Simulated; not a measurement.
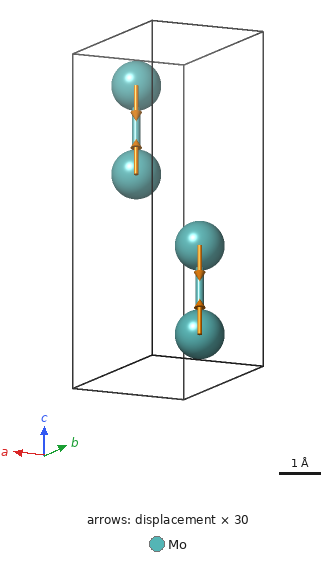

A relaxation of a crystal of Mo (built on the lonsdaleite_194 type) (coarse preliminary run). The starting structure is drawn; orange arrows show the displacements (the part carried along by the change of the cell is left out), magnified 30 times.

A ball-and-stick model of the cell of the calculation, seen from a free direction.

Case: lonsdaleite type (P6_3/mmc, No. 194).

The calculation used DFT PBEsol, scalar-relativistic, plane waves, PAW. Set-up: plane-wave cutoff 420 eV; k-point mesh 9 × 9 × 2; occupations gaussian; smearing width 0.1 eV; no spin polarisation; cell and atoms relaxed; force threshold 0.04 eV/Å; at most 70 steps.

Describe the change and its energy.

After 8 accepted moves (10 points after the start) the energy has fallen by 0.107 eV per cell of the calculation. The largest force component goes from 0.039 to 0.0016 eV/Å. The pressure goes from 1.07 to 0.00 GPa. The line search rejected the trial step at point 6 of the run, counted from 0. At 1 point the geometry stayed and the basis and grid were re-selected for the new cell (energy shift of 0.3 meV per cell of the calculation at most each time). The largest moves relative to the cell, 0.032 Å, are those of Mo atoms. The drawn cell changes as follows: a = b 2.846 → 2.740 Å (−3.7 %), c 9.101 → 9.805 Å (+7.7 %); the volume changes by −0.2 %. Among the contacts that change: Mo–Mo 2.700 → 2.851 Å, Mo–Mo 2.408 → 2.530 Å, Mo–Mo 2.846 → 2.740 Å. The space group stays P6_3/mmc (No. 194). The run took of the order of 26 core-seconds on a shared host.
